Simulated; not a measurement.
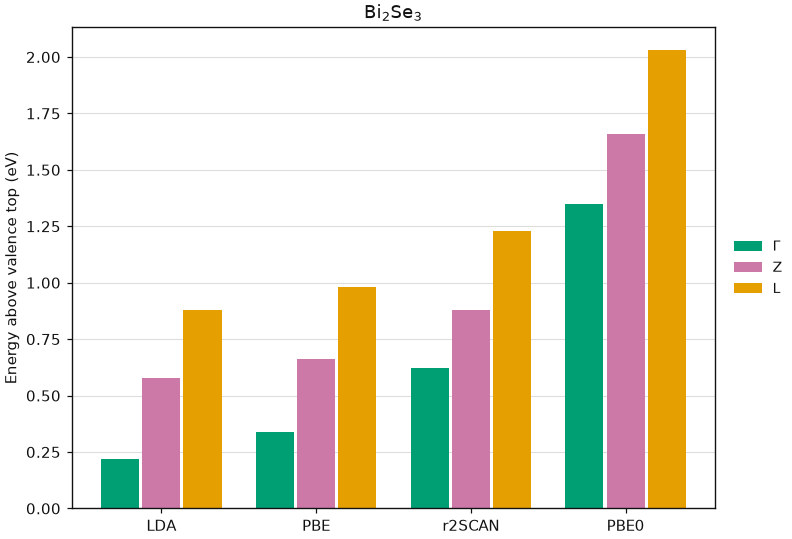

Lowest conduction level at each named k point, counted from the valence-band top at Γ, by several methods on one cell of Bi2Se3, space group R-3m (No. 166), 5 atoms in the primitive cell, relaxed with r2SCAN+rVV10; a = 4.142 Å, c = 29.263 Å (hexagonal axes). All runs are without spin-orbit coupling and carry no moments. The names follow the standardised cell of this lattice; in reduced coordinates of the cell that was run, Z is (0.5, 0.5, 0.5) and L is (0.5, 0, 0).

```csv
method,program,Γ (eV),Z (eV),L (eV)
LDA,unnamed code,0.22,0.58,0.88
PBE,unnamed code,0.34,0.66,0.98
r2SCAN,unnamed code,0.62,0.88,1.23
PBE0,unnamed code,1.35,1.66,2.03
```

Estimate the HSE06 values. It was run as: HSE06, built-in PAW set, 4×4×4 k mesh, 420 eV cutoff, fixed occupations.

HSE06 screens off the long-range part of PBE0's exact exchange, so it lies between PBE and PBE0, here 0.56 eV under PBE0 at Γ. HSE06 gives 0.79 eV at Γ, 1.08 eV at Z and 1.45 eV at L, which is +0.45 eV from PBE at Γ.

Does HSE06 shift these levels rigidly from PBE?

The shifts are +0.45 eV at Γ, +0.42 eV at Z and +0.47 eV at L, and at points that aren't plotted +0.47 eV (F): over the named points that both runs hold, a spread of 0.05 eV on a mean of 0.45 eV, so one shift describes them well.

How do the methods rank at Γ?

From low to high: LDA 0.22, PBE 0.34, r2SCAN 0.62, HSE06 0.79, PBE0 1.35 eV.

Settings. LDA: built-in PAW set, 8×8×8 k mesh, 420 eV cutoff, fixed occupations. PBE: built-in PAW set, 8×8×8 k mesh, 420 eV cutoff, Fermi-Dirac smearing of 0.02 eV. r2SCAN: built-in PAW set, 8×8×8 k mesh, 500 eV cutoff, fixed occupations. PBE0: built-in PAW set, 4×4×4 k mesh, 420 eV cutoff, fixed occupations.

These are five of the 7 methods that were run on this cell. With spin-orbit coupling the bands at Γ invert, which makes this a topological insulator. Spin-orbit coupling is left out, which matters for Bi and Se. LDA, r2SCAN, HSE06 and PBE0: the PAW data sets were made with another functional. HSE06 and PBE0: the k mesh is coarse, so the values aren't converged, least of all with exact exchange. The names follow the standardised cell of this lattice; in reduced coordinates of the cell that was run, F is (0.5, 0, 0.5).

Wall-clock times with 5 atoms in the input: LDA single point, 6 s; PBE single point, 6.2 s; r2SCAN single point, 10 s; PBE0 single point, 1.9 min; HSE06 single point, 2 min. They ran on 4 threads of AMD EPYC 7B13 (Zen 3) or Arm Neoverse V2. Launch command of the longest: `dft run input.yaml --threads 4 --pin off --max-ram 4608MiB --backend cpu --events-out ev --progress --plain --runs-dir out`. The times give a sense of scale, and aren't a controlled comparison. The hosts were shared, so the times are rough. The program was a development build.
